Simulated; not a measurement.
## InSb: molecular dynamics (part 1 of 3)

InSb (P6₃mc, 16 atoms in the cell), computed with DFT, PBEsol, plane waves, PAW.

The structure was built on a prototype by a generator. The run did not end well. The geometry comes from this level: r2SCAN. It belongs to a series of runs on one base structure; here: NVT, Nosé–Hoover thermostat at 1700 K. Figures and captions count atoms from 1; the log counts them from 0 in places.

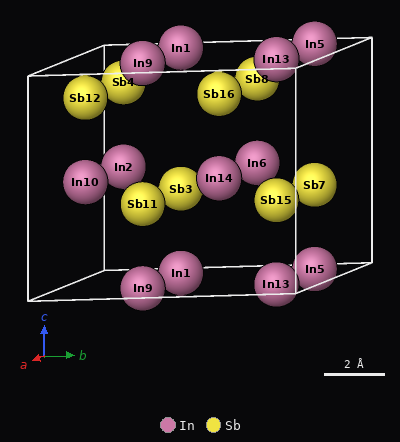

*The starting structure (spheres-only view of the cell of the calculation, seen slightly off an axis; atoms are numbered from 1 in the order of the input). An atom can appear more than once, as a periodic image.*

**The input**
```yaml
crystal:
  lattice:
    - [9.2494312923, -1.0e-10, 0.0]
    - [-4.6247156461, 8.0102424697, 0.0]
    - [0.0, 0.0, 7.610069549]
  atoms:
    - { symbol: In, position: [0.1666666667, 0.3333333333, 0.0004896632] }
    - { symbol: In, position: [0.3333333333, 0.1666666667, 0.5004896632] }
    - { symbol: Sb, position: [0.1666666667, 0.3333333333, 0.3745103368] }
    - { symbol: Sb, position: [0.3333333333, 0.1666666667, 0.8745103368] }
    - { symbol: In, position: [0.1666666667, 0.8333333333, 0.0004896632] }
    - { symbol: In, position: [0.3333333333, 0.6666666667, 0.5004896632] }
    - { symbol: Sb, position: [0.1666666667, 0.8333333333, 0.3745103368] }
    - { symbol: Sb, position: [0.3333333333, 0.6666666667, 0.8745103368] }
    - { symbol: In, position: [0.6666666667, 0.3333333333, 0.0004896632] }
    - { symbol: In, position: [0.8333333333, 0.1666666667, 0.5004896632] }
    - { symbol: Sb, position: [0.6666666667, 0.3333333333, 0.3745103368] }
    - { symbol: Sb, position: [0.8333333333, 0.1666666667, 0.8745103368] }
    - { symbol: In, position: [0.6666666667, 0.8333333333, 0.0004896632] }
    - { symbol: In, position: [0.8333333333, 0.6666666667, 0.5004896632] }
    - { symbol: Sb, position: [0.6666666667, 0.8333333333, 0.3745103368] }
    - { symbol: Sb, position: [0.8333333333, 0.6666666667, 0.8745103368] }
kpoints:
  mp_grid: { grid: [3, 3, 2] }
hamiltonian:
  xc: pbesol
scf:
  occupations: { method: fermi_dirac, width: 0.146 }
md:
  ensemble: nvt_nose_hoover
  temperature: 1700
  timestep: 3.0
  n_steps: 40
  initial_velocities: maxwell_boltzmann
  seed: 8614
```

Run as:
```bash
dft run input.yaml --threads 4 --pin off --max-ram 3686MiB --backend cpu --events-out ev --progress --plain --runs-dir out
```

**The program's output**
```
Warning: md: disabling space-group detection — thermal motion breaks the input geometry's symmetry, so no spatial operation reduces the k-mesh or symmetrises the density; time reversal is kept, so that k and −k are solved as one point where they differ and the mesh holds both, and exact exchange and, on two spinor components, a DFT+U term hold to it where the run has them: on two components no moment then forms, and a state that bears one, which a typed moment (crystal.atoms[].spin; refused beside efield: under a hybrid functional) reaches, can lie lower, under hf by electronvolts; crystal.symmetry.detect: false (a key that needs symmetry detection or time reversal refuses this as the deck is read) with time_reversal: false beside it drops time reversal too
band count auto-derived: 138 (N_el = 224.0; filled up to band 112; 135 by the electrons, moments and atoms)
Engine: dft, aarch64-unknown-linux-gnu
Pseudopotentials: kind: paw
Pseudopotential: In, paw, valence charge 13, recommended cutoff 420 eV (normal), In.paw
Pseudopotential: Sb, paw, valence charge 15, recommended cutoff 420 eV (normal), Sb.paw
Functional definition: PBEsol
  exchange = pbesol_x
  correlation = pbesol_c
Crystal: 16 atoms, lattice volume = 563.831 Å³
Basis set: ecut = 420 eV, 11029 PW (Γ), exchange–correlation on 128×128×108 points (8 copies of the dense FFT grid, shifted against one another)
Bands: 138, of which v1, the nominal top of the filled ones, is band 112 counted from 1 (111 counted from 0)
Symmetry: 1 space group operations
k-points: 10 of 18 (time reversal used)
Non-local potential: In, projectors of the file, l = 0: 2, l = 1: 2, l = 2: 2, l = 3: 2
Non-local potential: Sb, projectors of the file, l = 0: 2, l = 1: 2, l = 2: 2, l = 3: 2
PAW form: soft (Blöchl's): semilocal exchange-correlation on the pseudo side does not see the compensation charge
PAW frozen core: In, regenerated for the run's functional, and the local potential with it (the file was generated under x = pbe(κ = 0.804, μ = 0.2195149727645171), c = pbe(β = 0.06672455060314922))
PAW frozen core: Sb, regenerated for the run's functional, and the local potential with it (the file was generated under x = pbe(κ = 0.804, μ = 0.2195149727645171), c = pbe(β = 0.06672455060314922))
PAW one-centre angular grid: In, 590 points (default); XC on 64 Gauss nodes
PAW one-centre angular grid: Sb, 590 points (default); XC on 64 Gauss nodes
Initial density: superposition of atomic densities (neutral atoms: chi_scale 0, normalization atom), corrected by the library's trained network
Initial wavefunctions: pseudopotential atomic-orbital guess
Functional: x = pbesol(κ = 0.804, μ = 0.12345679012345678), c = pbesol(β = 0.046)
SCF iter   1: F=—  HF=-95469.086588 eV  |F-HF|=—  |Δ(HF+E_count)|=         —  Δρ=3.63e-3  dr2=9.75e-2  ethr=1.77e-3  ⟨swp⟩=6.0  Hψ=5558  notcnv=0
preconditioner: auto → Kerker (q_TF=auto, 2.339 Å⁻¹)  [metal: Δε(μ)=0.175 eV  Ē_g=13.287 eV  σ=0.146 eV  W_gap=0.29  n_scr=130 (ndim 8)  ℏωp=18.8 eV  f_vac=0.114  D(μ)=1.12/eV (n_scr^D=0)]
SCF iter   2: F=—  HF=-95469.054558 eV  |F-HF|=—  |Δ(HF+E_count)|=   3.20e-2  Δρ=2.12e-3  dr2=4.30e-2  ethr=4.35e-5  ⟨swp⟩=1.1  Hψ=1591  notcnv=0
SCF iter   3: F=—  HF=-95469.045208 eV  |F-HF|=—  |Δ(HF+E_count)|=   9.35e-3  Δρ=5.72e-4  dr2=2.31e-3  ethr=1.92e-5  ⟨swp⟩=3.0  Hψ=2573  notcnv=0
SCF iter   4: F=—  HF=-95469.045921 eV  |F-HF|=—  |Δ(HF+E_count)|=   7.13e-4  Δρ=3.33e-4  dr2=1.23e-3  ethr=1.03e-6  ⟨swp⟩=2.0  Hψ=2482  notcnv=0
SCF iter   5: F=—  HF=-95469.045957 eV  |F-HF|=—  |Δ(HF+E_count)|=   3.66e-5  Δρ=1.04e-4  dr2=1.54e-4  ethr=5.48e-7  ⟨swp⟩=2.0  Hψ=2482  notcnv=0
SCF iter   6: F=—  HF=-95469.046026 eV  |F-HF|=—  |Δ(HF+E_count)|=   6.91e-5  Δρ=5.47e-5  dr2=2.15e-5  ethr=6.88e-8  ⟨swp⟩=2.0  Hψ=1720  notcnv=0
SCF iter   7: F=—  HF=-95469.046054 eV  |F-HF|=—  |Δ(HF+E_count)|=   2.77e-5  Δρ=1.67e-5  dr2=2.35e-6  ethr=9.61e-9  ⟨swp⟩=2.0  Hψ=2520  notcnv=0
SCF iter   8: F=—  HF=-95469.046322 eV  |F-HF|=—  |Δ(HF+E_count)|=   2.68e-4  Δρ=5.59e-6  dr2=3.50e-7  ethr=1.05e-9  ⟨swp⟩=2.0  Hψ=2120  notcnv=0
SCF iter   9: F=—  HF=-95469.046323 eV  |F-HF|=—  |Δ(HF+E_count)|=   4.62e-7  Δρ=1.70e-6  dr2=2.23e-8  ethr=1.56e-10  ⟨swp⟩=2.0  Hψ=2123  notcnv=0
SCF iter  10: F=-95469.046323 eV  HF=-95469.046323 eV  |F-HF|=1.80e-9  |Δ(HF+E_count)|=   4.60e-9  Δρ=4.66e-7  dr2=2.53e-9  ethr=7.14e-12  ⟨swp⟩=4.0  Hψ=3944  notcnv=0
SCF 1 converged in 10 iterations: F = -95469.046323 eV  dr2 = 2.53e-9
  greatest PAW one-centre occupation: 0.996 electrons in one spin orbital (limit 2), on the Sb atom at site 7 (counted from 0), in its partial waves of l = 2
md step     0: t =     0.00 fs  T =  1700.0 K  F+E_penalty+E_count = -95469.04632287 eV  E_kin = 3.296130 eV  conserved = -95465.75019290 eV  (10 SCF iters)
Initial density: handed on by an earlier stage of this run
Initial wavefunctions: those handed on with the density
iter 1 solved again at ethr=1.14e-6 eV; its pass at ethr=3.10e-3 eV (dr2=2.55e-3 eV) is discarded
SCF iter   1: F=—  HF=-95469.026793 eV  |F-HF|=—  |Δ(HF+E_count)|=         —  Δρ=8.30e-4  dr2=2.66e-3  ethr=1.14e-6  ⟨swp⟩=2.4  Hψ=8481  notcnv=0
preconditioner: auto → Kerker (q_TF=auto, 2.339 Å⁻¹)  [metal: Δε(μ)=0.194 eV  Ē_g=13.307 eV  σ=0.146 eV  W_gap=0.32  n_scr=130 (ndim 8)  ℏωp=18.8 eV  f_vac=0.096  D(μ)=1.10/eV (n_scr^D=0)]
SCF iter   2: F=—  HF=-95469.026323 eV  |F-HF|=—  |Δ(HF+E_count)|=   4.70e-4  Δρ=4.50e-4  dr2=9.06e-4  ethr=1.14e-6  ⟨swp⟩=2.4  Hψ=1595  notcnv=0
SCF iter   3: F=—  HF=-95469.026185 eV  |F-HF|=—  |Δ(HF+E_count)|=   1.38e-4  Δρ=7.49e-5  dr2=6.63e-5  ethr=4.04e-7  ⟨swp⟩=2.7  Hψ=2329  notcnv=0
SCF iter   4: F=—  HF=-95469.026181 eV  |F-HF|=—  |Δ(HF+E_count)|=   4.26e-6  Δρ=2.36e-5  dr2=9.38e-6  ethr=2.96e-8  ⟨swp⟩=1.8  Hψ=1447  notcnv=0
SCF iter   5: F=—  HF=-95469.026422 eV  |F-HF|=—  |Δ(HF+E_count)|=   2.41e-4  Δρ=8.45e-6  dr2=1.20e-6  ethr=4.19e-9  ⟨swp⟩=2.9  Hψ=2347  notcnv=0
SCF iter   6: F=—  HF=-95469.026422 eV  |F-HF|=—  |Δ(HF+E_count)|=   2.35e-7  Δρ=3.52e-6  dr2=2.44e-7  ethr=5.38e-10  ⟨swp⟩=2.0  Hψ=1701  notcnv=0
SCF iter   7: F=—  HF=-95469.026422 eV  |F-HF|=—  |Δ(HF+E_count)|=   4.72e-8  Δρ=1.64e-6  dr2=5.84e-8  ethr=1.09e-10  ⟨swp⟩=3.0  Hψ=2757  notcnv=0
SCF iter   8: F=-95469.026422 eV  HF=-95469.026422 eV  |F-HF|=1.11e-9  |Δ(HF+E_count)|=   1.89e-8  Δρ=7.46e-7  dr2=1.33e-8  ethr=7.14e-12  ⟨swp⟩=4.4  Hψ=4233  notcnv=0
SCF 2 converged in 8 iterations: F = -95469.026422 eV  dr2 = 1.33e-8
  greatest PAW one-centre occupation: 0.996 electrons in one spin orbital (limit 2), on the Sb atom at site 15 (counted from 0), in its partial waves of l = 2
md step     1: t =     3.00 fs  T =  1689.8 K  F+E_penalty+E_count = -95469.02642247 eV  E_kin = 3.276258 eV  conserved = -95465.75016855 eV  (8 SCF iters)
[... from here on the SCF iterations and repeated set-up lines of each step are left out, up to the last step ...]
SCF 3 converged in 8 iterations: F = -95468.967505 eV  dr2 = 1.31e-8
md step     2: t =     6.00 fs  T =  1659.4 K  F+E_penalty+E_count = -95468.96750478 eV  E_kin = 3.217481 eV  conserved = -95465.75007584 eV  (8 SCF iters)
SCF 4 converged in 8 iterations: F = -95468.871152 eV  dr2 = 1.36e-8
md step     3: t =     9.00 fs  T =  1609.9 K  F+E_penalty+E_count = -95468.87115199 eV  E_kin = 3.121482 eV  conserved = -95465.74991323 eV  (8 SCF iters)
SCF 5 converged in 8 iterations: F = -95468.740102 eV  dr2 = 1.28e-8
md step     4: t =    12.00 fs  T =  1542.7 K  F+E_penalty+E_count = -95468.74010190 eV  E_kin = 2.991149 eV  conserved = -95465.74967827 eV  (8 SCF iters)
SCF 6 converged in 4 iterations: F = -95468.578267 eV  dr2 = 1.30e-8
md step     5: t =    15.00 fs  T =  1459.9 K  F+E_penalty+E_count = -95468.57826704 eV  E_kin = 2.830573 eV  conserved = -95465.74936989 eV  (4 SCF iters)
SCF 7 converged in 4 iterations: F = -95468.390734 eV  dr2 = 6.09e-9
md step     6: t =    18.00 fs  T =  1364.2 K  F+E_penalty+E_count = -95468.39073359 eV  E_kin = 2.645017 eV  conserved = -95465.74898934 eV  (4 SCF iters)
SCF 8 converged in 3 iterations: F = -95468.183716 eV  dr2 = 9.85e-9
md step     7: t =    21.00 fs  T =  1258.9 K  F+E_penalty+E_count = -95468.18371555 eV  E_kin = 2.440844 eV  conserved = -95465.74854244 eV  (3 SCF iters)
SCF 9 converged in 3 iterations: F = -95467.964436 eV  dr2 = 1.07e-8
md step     8: t =    24.00 fs  T =  1147.7 K  F+E_penalty+E_count = -95467.96443633 eV  E_kin = 2.225369 eV  conserved = -95465.74804197 eV  (3 SCF iters)
SCF 10 converged in 4 iterations: F = -95467.740912 eV  dr2 = 2.06e-9
md step     9: t =    27.00 fs  T =  1034.9 K  F+E_penalty+E_count = -95467.74091176 eV  E_kin = 2.006634 eV  conserved = -95465.74750822 eV  (4 SCF iters)
SCF 11 converged in 8 iterations: F = -95467.521617 eV  dr2 = 6.95e-9
md step    10: t =    30.00 fs  T =   924.8 K  F+E_penalty+E_count = -95467.52161744 eV  E_kin = 1.793069 eV  conserved = -95465.74696949 eV  (8 SCF iters)
SCF 12 converged in 4 iterations: F = -95467.315042 eV  dr2 = 4.77e-9
md step    11: t =    33.00 fs  T =   821.6 K  F+E_penalty+E_count = -95467.31504169 eV  E_kin = 1.593060 eV  conserved = -95465.74646135 eV  (4 SCF iters)
SCF 13 converged in 3 iterations: F = -95467.129150 eV  dr2 = 1.21e-8
md step    12: t =    36.00 fs  T =   729.5 K  F+E_penalty+E_count = -95467.12914986 eV  E_kin = 1.414443 eV  conserved = -95465.74602206 eV  (3 SCF iters)
SCF 14 converged in 3 iterations: F = -95466.970813 eV  dr2 = 8.30e-9
md step    13: t =    39.00 fs  T =   651.9 K  F+E_penalty+E_count = -95466.97081328 eV  E_kin = 1.263975 eV  conserved = -95465.74568703 eV  (3 SCF iters)
SCF 15 converged in 3 iterations: F = -95466.845279 eV  dr2 = 1.33e-8
md step    14: t =    42.00 fs  T =   591.5 K  F+E_penalty+E_count = -95466.84527858 eV  E_kin = 1.146846 eV  conserved = -95465.74548371 eV  (3 SCF iters)
SCF 16 converged in 3 iterations: F = -95466.755761 eV  dr2 = 1.45e-8
md step    15: t =    45.00 fs  T =   550.0 K  F+E_penalty+E_count = -95466.75576070 eV  E_kin = 1.066313 eV  conserved = -95465.74542589 eV  (3 SCF iters)
SCF 17 converged in 3 iterations: F = -95466.703231 eV  dr2 = 1.09e-8
md step    16: t =    48.00 fs  T =   527.9 K  F+E_penalty+E_count = -95466.70323081 eV  E_kin = 1.023512 eV  conserved = -95465.74551092 eV  (3 SCF iters)
SCF 18 converged in 4 iterations: F = -95466.686439 eV  dr2 = 2.82e-9
md step    17: t =    51.00 fs  T =   524.8 K  F+E_penalty+E_count = -95466.68643900 eV  E_kin = 1.017491 eV  conserved = -95465.74572065 eV  (4 SCF iters)
SCF 19 converged in 3 iterations: F = -95466.702168 eV  dr2 = 9.04e-9
md step    18: t =    54.00 fs  T =   539.2 K  F+E_penalty+E_count = -95466.70216811 eV  E_kin = 1.045443 eV  conserved = -95465.74602448 eV  (3 SCF iters)
SCF iter   1: F=—  HF=-95466.745673 eV  |F-HF|=—  |Δ(HF+E_count)|=         —  Δρ=9.14e-6  dr2=3.03e-7  ethr=8.70e-10  ⟨swp⟩=3.5  Hψ=4170  notcnv=0  defer=18
preconditioner: auto → Kerker (q_TF=auto, 2.339 Å⁻¹)  [metal: Δε(μ)=0.090 eV  Ē_g=13.317 eV  σ=0.146 eV  W_gap=0.15  n_scr=130 (ndim 8)  ℏωp=18.8 eV  f_vac=0.092  D(μ)=1.59/eV (n_scr^D=0)]
SCF iter   2: F=—  HF=-95466.745673 eV  |F-HF|=—  |Δ(HF+E_count)|=   6.45e-8  Δρ=1.40e-6  dr2=3.80e-8  ethr=1.35e-10  ⟨swp⟩=2.0  Hψ=2185  notcnv=0  defer=18
SCF iter   3: F=-95466.745673 eV  HF=-95466.745673 eV  |F-HF|=5.53e-10  |Δ(HF+E_count)|=   4.25e-9  Δρ=6.56e-7  dr2=7.81e-9  ethr=7.14e-12  ⟨swp⟩=4.0  Hψ=4391  notcnv=0
SCF 20 converged in 3 iterations: F = -95466.745673 eV  dr2 = 7.81e-9
md step    19: t =    57.00 fs  T =   568.9 K  F+E_penalty+E_count = -95466.74567272 eV  E_kin = 1.103112 eV  conserved = -95465.74638437 eV  (3 SCF iters)
iter 1 solved again at ethr=3.96e-7 eV; its pass at ethr=3.10e-3 eV (dr2=8.88e-4 eV) is discarded
SCF iter   1: F=—  HF=-95466.811242 eV  |F-HF|=—  |Δ(HF+E_count)|=         —  Δρ=5.32e-4  dr2=9.00e-4  ethr=3.96e-7  ⟨swp⟩=1.1  Hψ=4673  notcnv=0
preconditioner: auto → Kerker (q_TF=auto, 2.339 Å⁻¹)  [metal: Δε(μ)=0.086 eV  Ē_g=13.313 eV  σ=0.146 eV  W_gap=0.15  n_scr=130 (ndim 8)  ℏωp=18.8 eV  f_vac=0.092  D(μ)=1.58/eV (n_scr^D=0)]
SCF iter   2: F=—  HF=-95466.811034 eV  |F-HF|=—  |Δ(HF+E_count)|=   2.08e-4  Δρ=2.69e-4  dr2=2.61e-4  ethr=3.96e-7  ⟨swp⟩=2.0  Hψ=1660  notcnv=0
SCF iter   3: F=—  HF=-95466.810986 eV  |F-HF|=—  |Δ(HF+E_count)|=   4.74e-5  Δρ=4.56e-5  dr2=1.72e-5  ethr=1.16e-7  ⟨swp⟩=2.9  Hψ=2712  notcnv=0
SCF iter   4: F=—  HF=-95466.811228 eV  |F-HF|=—  |Δ(HF+E_count)|=   2.42e-4  Δρ=1.05e-5  dr2=2.08e-6  ethr=7.67e-9  ⟨swp⟩=2.0  Hψ=1625  notcnv=0
SCF iter   5: F=—  HF=-95466.811228 eV  |F-HF|=—  |Δ(HF+E_count)|=   1.56e-7  Δρ=4.30e-6  dr2=4.16e-7  ethr=9.30e-10  ⟨swp⟩=2.0  Hψ=1582  notcnv=0
```

The PBEsol dynamics run behind this (16 atoms in its input) was stopped at its time limit after 7.6 min of wall time on 4 threads of Arm Neoverse V1, with a peak memory of 2.2 GiB. The host was shared, so the time is rough. The program was a development build.
